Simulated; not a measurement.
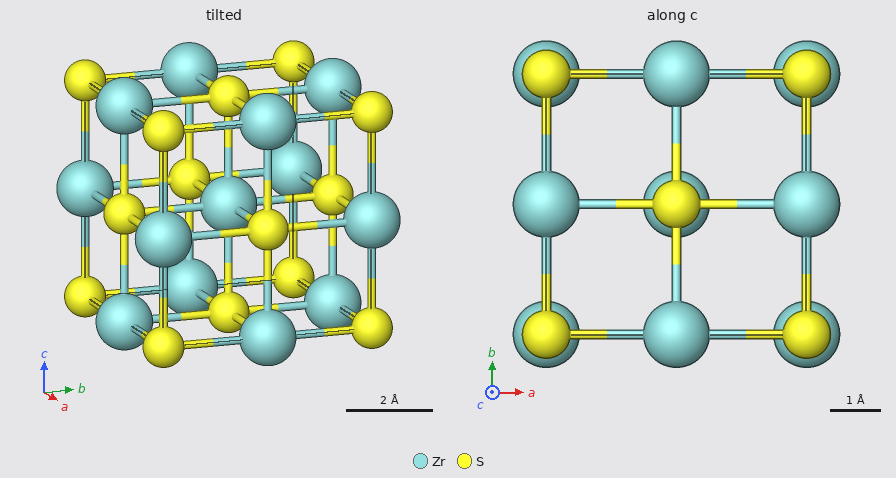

Ball-and-stick drawing of the structure, looking slightly off an axis and along the c axis. The outline marks the conventional unit cell.

ZrS, rock salt (NaCl type), space group Fm-3m (No. 225), a = 5.227 Å, b = 5.227 Å, c = 5.227 Å, α = 90.00°, β = 90.00°, γ = 90.00°. The initial geometry was a structure type known for this compound. Earlier steps of the study, as a rule a relaxation of our own, may have changed the cell and positions, so they can lie some per cent off the listed ones. It was the input of a calculation with the program.

This one geometry was computed with an electronic-structure code (DFT, plane waves, PAW) at five levels of theory: PBEsol, PBE, LDA, PBE with spin-orbit coupling and r2SCAN.

Which level gives the highest pressure at this volume, and what does that say about its equilibrium volume?

Highest: PBE (0.0 GPa), PBE with spin-orbit coupling (0.0 GPa) and r2SCAN (-0.3 GPa), which points to the largest equilibrium volume. Lowest, with the smallest volume: LDA (-7.6 GPa). Levels within 0.5 GPa of each other can't be told apart.

How does the band gap change with the level of theory?

All levels give a metal.

Collect the results in a table.

| level | cutoff (eV) | k-mesh of the run's cell | gap (eV) | pressure (GPa) |
| --- | --- | --- | --- | --- |
| PBEsol | 420 | 12×12×12 | metal | -4.9 |
| PBE | 420 | 12×12×12 | metal | 0.0 |
| LDA | 420 | 12×12×12 | metal | -7.6 |
| PBE with spin-orbit coupling | 420 | 12×12×12 | metal | 0.0 |
| r2SCAN | 500 | 12×12×12 | metal | -0.3 |

Gaps are taken on the k-mesh, the band path or extra points of each run.

Wall time of the runs with 2 atoms in the input: PBE single point, 0.95 s; LDA single point, 1.1 s; PBEsol single point, 1.2 s; r2SCAN single point, 2.4 s; PBE single point with spin-orbit coupling, 6 s. They ran on 4 threads of Arm Neoverse V1. Launch command: `dft run input.yaml --threads 4 --pin off --max-ram 7168MiB --backend cpu --events-out ev --progress --plain --runs-dir out`. This isn't a like-for-like benchmark. The hosts were shared, and the program was a development build.
